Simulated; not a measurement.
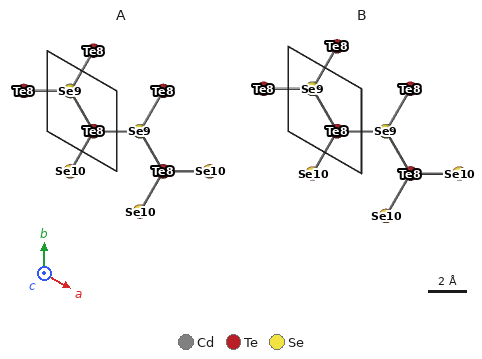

Two geometries of a crystal of Cd3TeSe2 (a generated structure, set up in P6_3mc) (coarse preliminary run), drawn at one scale. One is the start of a relaxation, the other its converged end. A ball-and-stick model of the cell of the calculation, repeated 2 × 1 × 1 with one cell outlined, seen along the c axis.

These are results of DFT PBE, scalar-relativistic, plane waves, PAW, not measurements. (plane-wave cutoff 420 eV; k-point mesh 6 × 6 × 1; occupations gaussian; smearing width 0.1 eV; no spin polarisation; cell and atoms relaxed; force threshold 0.04 eV/Å; at most 70 steps)

> Which geometry has the lower energy?

Structure B is the relaxed one. Over 2 accepted moves (3 points after the start) the energy falls by 1.789 eV per cell of the calculation. The largest force component goes from 1.1 to 0.014 eV/Å. Pressure: 9.96 GPa at the start and 0.19 GPa at the end. At 1 point the geometry stayed and the basis and grid were re-selected for the new cell (energy shift of 8.6 meV per cell of the calculation at most each time). The largest moves relative to the cell, 0.15 Å, are those of Cd atoms. By element the largest moves are Cd 0.15 Å, Se 0.09 Å, Te 0.03 Å. The volume changes by +16.7 %, with a = b 4.245 → 4.474 Å (+5.4 %), c 20.897 → 21.960 Å (+5.1 %). Among the contacts that change: Cd–Te 2.607 → 2.861 Å, Cd–Te 2.603 → 2.809 Å, Cd–Se 2.603 → 2.712 Å, Cd–Se 2.607 → 2.689 Å. Among the angles between lasting bonds that change: Te–Cd–Te 109.3° → 105.6°, Cd–Te–Cd 109.3° → 105.6°, Cd–Te–Cd 109.7° → 113.1°. The space group stays P6_3mc (No. 186).

The PBE cell relaxation behind this (12 atoms in its input) needed 1.8 min of wall time on one thread of AMD EPYC 7R43 (Zen 3), with a peak memory of 0.83 GiB. The command was `dft run input.yaml --threads 1 --pin off --max-ram 2560MiB --backend cpu --events-out ev --progress --plain --runs-dir out`. The host was shared, so the time is rough. The program was a development build.
